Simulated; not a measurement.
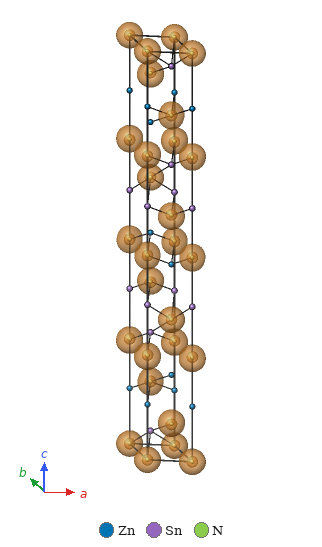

The picture shows: ZnSnN2. Isosurface of the electron localisation function at 0.65 (orange), seen at an oblique angle. Core shells and regions of very low density are left out. Sticks mark near contacts.

Space group R-3m; started from the II-IV-N2 ordering on rocksalt lattice prototype, which need not be the ambient phase.

These are results of DFT, r2SCAN, plane waves, PAW, not measurements.

In a PAW calculation such maps are meaningful between the atoms, not at the nuclei.

```yaml
crystal:
  lattice:
    - [3.21421, 0.00000, 0.00000]
    - [-1.60711, 2.78359, 0.00000]
    - [0.00000, 0.00000, 31.59144]
  atoms:
    - { symbol: Zn, position: [0.66667, 0.33333, 0.19801] }
    - { symbol: Zn, position: [0.33333, 0.66667, 0.53134] }
    - { symbol: Zn, position: [0.00000, 0.00000, 0.86468] }
    - { symbol: Zn, position: [0.00000, 0.00000, 0.13532] }
    - { symbol: Zn, position: [0.66667, 0.33333, 0.46866] }
    - { symbol: Zn, position: [0.33333, 0.66667, 0.80199] }
    - { symbol: Sn, position: [0.33333, 0.66667, 0.04613] }
    - { symbol: Sn, position: [0.00000, 0.00000, 0.37946] }
    - { symbol: Sn, position: [0.66667, 0.33333, 0.71279] }
    - { symbol: Sn, position: [0.33333, 0.66667, 0.28721] }
    - { symbol: Sn, position: [0.00000, 0.00000, 0.62054] }
    - { symbol: Sn, position: [0.66667, 0.33333, 0.95387] }
    - { symbol: N, position: [0.33333, 0.66667, 0.16667] }
    - { symbol: N, position: [0.00000, 0.00000, 0.50000] }
    - { symbol: N, position: [0.66667, 0.33333, 0.83333] }
    - { symbol: N, position: [0.66667, 0.33333, 0.07807] }
    - { symbol: N, position: [0.33333, 0.66667, 0.41141] }
    - { symbol: N, position: [0.00000, 0.00000, 0.74474] }
    - { symbol: N, position: [0.00000, 0.00000, 0.00000] }
    - { symbol: N, position: [0.66667, 0.33333, 0.33333] }
    - { symbol: N, position: [0.33333, 0.66667, 0.66667] }
    - { symbol: N, position: [0.00000, 0.00000, 0.25526] }
    - { symbol: N, position: [0.66667, 0.33333, 0.58859] }
    - { symbol: N, position: [0.33333, 0.66667, 0.92193] }
```

What do the ELF domains correspond to?

The surface consists of twelve regions wrapped around N (the valence shell of each), counted in one cell of 24 atoms. Regions shared between cells count once.

Values along some short contacts:
Zn–N (2.10 Å): the ELF peaks at about 0.80 in the valence shell of N, 0.7 Å from its nucleus, and is about 0.30 at the midpoint (no localised pair shows between them). Sn–N (2.11 Å): the ELF peaks at about 0.85 in the valence shell of N, 0.7 Å from its nucleus, and is about 0.35 at the midpoint.

The r2SCAN relaxation behind this (8 atoms in its input) took 2.2 min on 2 threads (processor not recorded). The command was `dft run input.yaml --threads 2 --pin off --max-ram 29491MiB --backend cpu --events-out ev --progress --plain --runs-dir out`. The program was a development build.
